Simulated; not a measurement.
System: BaO.

```cif
data_structure
_symmetry_space_group_name_H-M 'P 1'
_symmetry_Int_Tables_number 1
_cell_length_a 5.5734
_cell_length_b 5.5734
_cell_length_c 5.5734
_cell_angle_alpha 90.000
_cell_angle_beta 90.000
_cell_angle_gamma 90.000
_cell_volume 173.13
loop_
_atom_site_label
_atom_site_type_symbol
_atom_site_fract_x
_atom_site_fract_y
_atom_site_fract_z
_atom_site_occupancy
Ba1 Ba 0.00000 0.00000 0.00000 1
Ba2 Ba 0.50000 0.50000 0.00000 1
Ba3 Ba 0.50000 0.00000 0.50000 1
Ba4 Ba 0.00000 0.50000 0.50000 1
O1 O 0.50000 0.00000 0.00000 1
O2 O 0.00000 0.50000 0.00000 1
O3 O 0.00000 0.00000 0.50000 1
O4 O 0.50000 0.50000 0.50000 1
```

Space group Fm-3m; a structure generated by program, which may or may not match a known phase; computed pressure about −5 GPa in this cell.

These are results of an electronic-structure code, DFT LDA, scalar-relativistic, plane waves, PAW, not measurements.

**Predict the valence pseudo-density and electron localisation function between the atoms.**

Ba–O (2.79 Å): ρ at the midpoint is about 0.22 e/Å³; the ELF is about 0.15 at the midpoint (a largely ionic contact).
Bader's partition of the density gives Ba +1.42 and O −1.42 e.

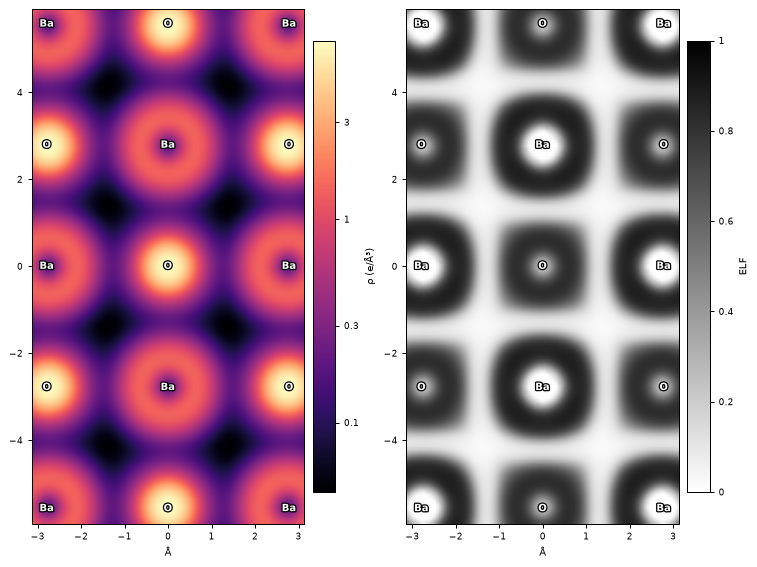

Computed valence pseudo-density and electron localisation function on the (100) plane of the conventional cell, in this order. 

The density is the valence pseudo-density of a PAW calculation; it isn't the true density close to the nuclei.

The LDA single point behind this (2 atoms in its input) needed 9.2 s of wall time on one thread of Intel Xeon Platinum 8488C (Sapphire Rapids), with a peak memory of 0.37 GiB. Command: `dft run input.yaml --threads 1 --pin off --max-ram 2048MiB --backend cpu --events-out ev --progress --plain --runs-dir out`. The host was shared with other jobs. The program was a development build.
